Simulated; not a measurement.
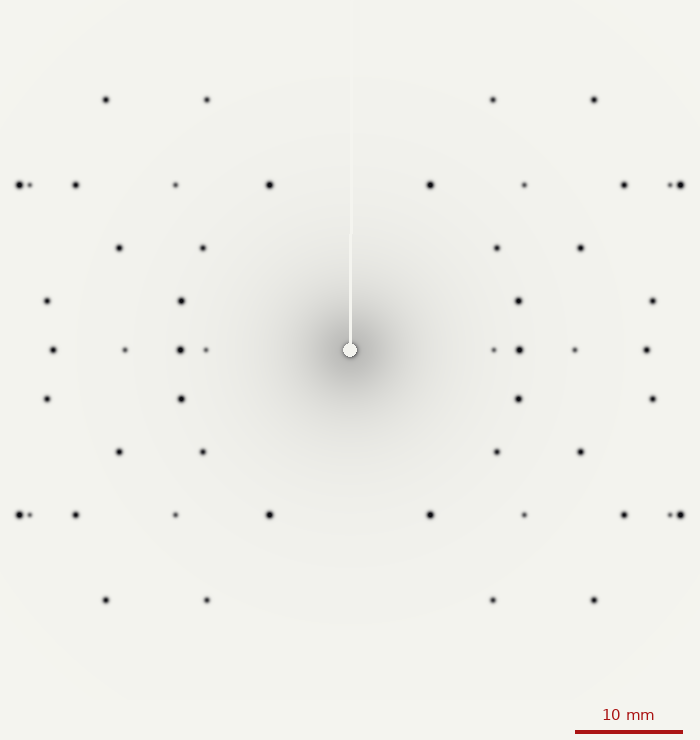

Simulated X-ray rotation photograph: Cu Kα radiation (λ = 1.5418 Å), cylindrical film of radius 28.65 mm unrolled, rotation axis vertical and normal to the beam, kinematic intensities without Lorentz or polarisation factors, the film spanning ±63° about the beam; spots down to d = 1.42 Å.

What lattice repeat along the rotation axis do the layer lines give?

The first layer line lies 4.6 mm from the equator, so tan ν = 0.161, sin ν = 0.159 and the period is λ/sin ν = 9.71 Å. Further lines follow at 9.6, 15.5, 23.6 mm.

The crystal is Te, space group P6/mmm (No. 191), a = 5.605 Å, c = 3.291 Å (hexagonal axes). Structure: the input geometry of an electronic-structure calculation (not necessarily at equilibrium); the starting structure was generated, so it need not be a known form of this composition.

About which axis was it rotated?

About [210] (or an equivalent direction), whose length in the conventional cell is 9.709 Å.

Cost: the run behind this (3 atoms in its input) took 4.8 s (wall time) on 2 threads (processor not recorded). The program was a development build.
